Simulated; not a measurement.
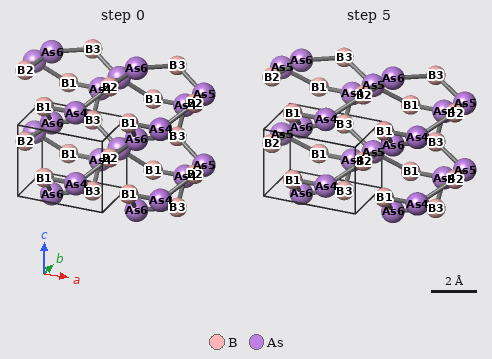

The structure of a crystal of BAs (a generated structure, set up in P3_121) (coarse preliminary run) before (left) and after (right) a relaxation, at one scale.

The picture is a ball-and-stick view of the cell of the calculation, repeated 2 × 1 × 2 with one cell outlined, seen slightly off an axis.

Theory: DFT PBE, scalar-relativistic, plane waves, PAW.

Input file:
```yaml
crystal:
  lattice:
    - [5.15059531, 0.0, 0.0]
    - [-2.57529765, 4.46054638, 0.0]
    - [0.0, 0.0, 3.26831003]
  atoms:
    - { symbol: B, position: [0.31277466, 0.0, 0.33333333] }
    - { symbol: B, position: [0.0, 0.31277466, 0.66666667] }
    - { symbol: B, position: [0.68722534, 0.68722534, 0.0] }
    - { symbol: As, position: [0.68722534, 0.0, 0.33333333] }
    - { symbol: As, position: [0.0, 0.68722534, 0.66666667] }
    - { symbol: As, position: [0.31277466, 0.31277466, 0.0] }
basis:
  ecutwfc: 420
kpoints:
  mp_grid: { grid: [6, 6, 6] }
hamiltonian:
  xc: pbe
scf:
  occupations: { method: gaussian, width: 0.1 }
  lower_state_search: "off"
output:
  forces: true
  stress: true
  eigenvalues: true
relax:
  adjacent_minimum: "off"
  f_tol: 0.04
  max_steps: 70
  cell: { stress_tol: 0.4 }
```

Launched with:
```bash
dft run input.yaml --threads 1 --pin off --max-ram 2560MiB --backend cpu --events-out ev --progress --plain --runs-dir out
```

> Summarise the run.

The energy falls by 143 meV per atom in 4 accepted moves (5 points after the start). Largest force component: 0.25 eV/Å at the start, 0.025 eV/Å at the end. The pressure goes from 20.95 to 0.22 GPa. At 1 point the geometry stayed and the basis and grid were re-selected for the new cell (energy shift of 2.4 meV per atom at most each time). The largest moves relative to the cell, 0.041 Å, are those of As4, As5 and As6. As5 goes along −b. By element the largest moves are As 0.041 Å, B 0.023 Å. The drawn cell changes as follows: a = b 5.151 → 5.569 Å (+8.1 %), c 3.268 → 3.063 Å (−6.3 %); the volume changes by +9.6 %. Among the contacts that change: B1–As5 1.945 → 2.047 Å, B1–As4 1.929 → 2.022 Å. Bond angles that change, for instance: B2–As4–B3 131.1° → 127.8°. The space group stays P3_121 (No. 152). The run took 2.4 min on 1 thread of Intel(R) Xeon(R) Processor @ 2.50GHz (Skylake/Cascade Lake) (shared host), peak memory 0.4 GiB.
